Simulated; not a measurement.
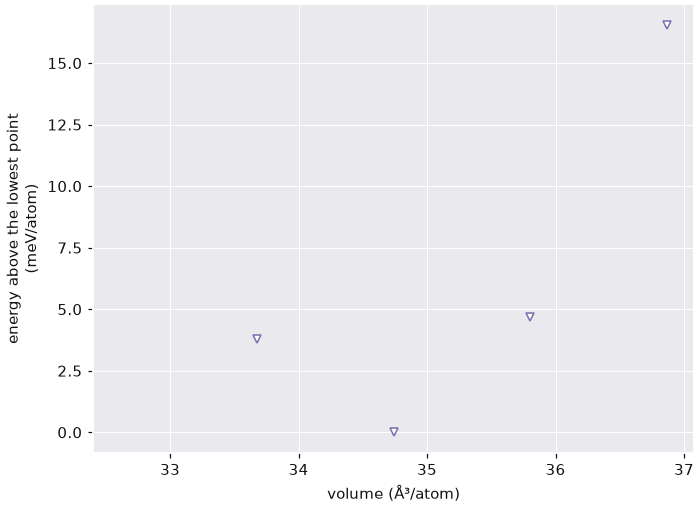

The picture above shows the energy above the lowest point against volume for TePb, space group Fm-3m (No. 225) (one of a set of cubic test structures, which need not be the stable phase).

Computed with a development build: equation of state of a cubic crystal from periodic Kohn-Sham density functional theory without spin, third-order Birch-Murnaghan fit to the free energies; pressure corrected for the finite basis. Level: HSE06, no spin-orbit coupling.

- structure type: rock salt
- atoms in cell: 2
- space group number: 225
- lattice centring: face-centred primitive
- k mesh: 4×4×4
- occupation method: Fermi–Dirac
- occupation width: 0.05 eV
- wave cutoff: 640 eV
- datasets: hand-made PAW
- density tolerance: 1e-10 eV
- bands: 23
- density cutoff ratio: 4
- search for lower states: default
- exchange singularity: regularized

The point at volume 32.61 Å³/atom is left out of the plot. What does the calculation give there?

```
volume (Å³/atom)  energy above the lowest point (meV/atom)
           32.61                                      17.6
```

Note: modest k-mesh, values are not fully converged in k; no spin-orbit coupling with 6p elements.
